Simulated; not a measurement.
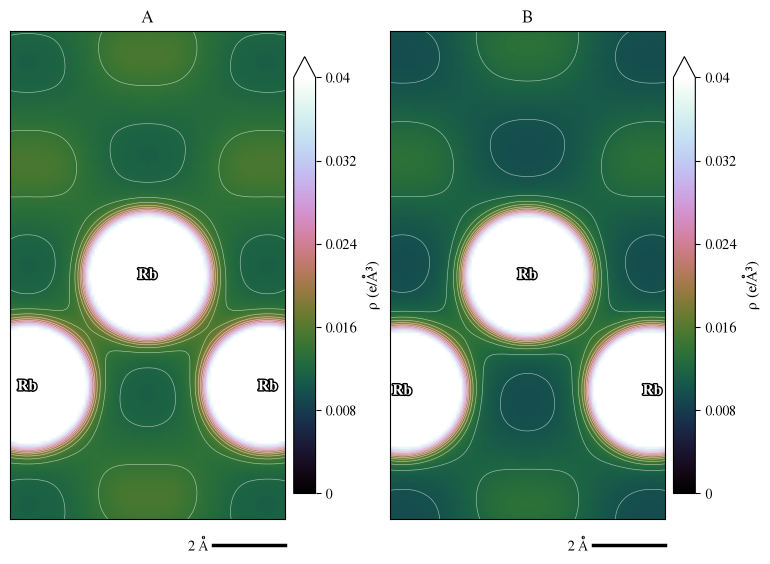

Rb. The valence charge density (pseudo) of two cells that differ in size, on the (110) plane of each (indices in the axes of the calculation cell), at one length scale and on one colour scale; one has 91.6 and the other 103.1 Å³ an atom.

These are results of DFT, PBE, plane waves (420 eV) with PAW, scalar-relativistic, not measurements.

In a PAW calculation such maps are meaningful between the atoms, not at the nuclei.

The larger cell:

```yaml
crystal:
  lattice:
    - [-4.55182, 4.55021, 2.46355]
    - [4.55021, -4.55182, 2.46355]
    - [4.59665, 4.59665, -2.46650]
  atoms:
    - { symbol: Rb, position: [0.99997, 0.00003, 0.00000] }
    - { symbol: Rb, position: [0.75003, 0.24997, 0.50000] }
```

The smaller cell: a = 6.626 Å, b = 6.626 Å, c = 6.685 Å, α = 97.29°, β = 97.29°, γ = 138.11°.

### Which is the denser cell? Describe the effect of the change.

Panel A is the smaller cell, by 11 % in volume. From the larger cell to the smaller, the shortest Rb–Rb contact goes from 4.74 to 4.55 Å, and the density at its midpoint from 0.01 to 0.02 e/Å³; the pressure goes from −0.2 to 0.1 GPa.

Cost: of two timed runs behind this (PBE equation of state; inputs of 2 atoms), the shorter took 34 s of wall time and the longer 35 s, on one thread of Intel Xeon Platinum 8259CL (Skylake/Cascade Lake). The hosts were shared, and the program was a development build.
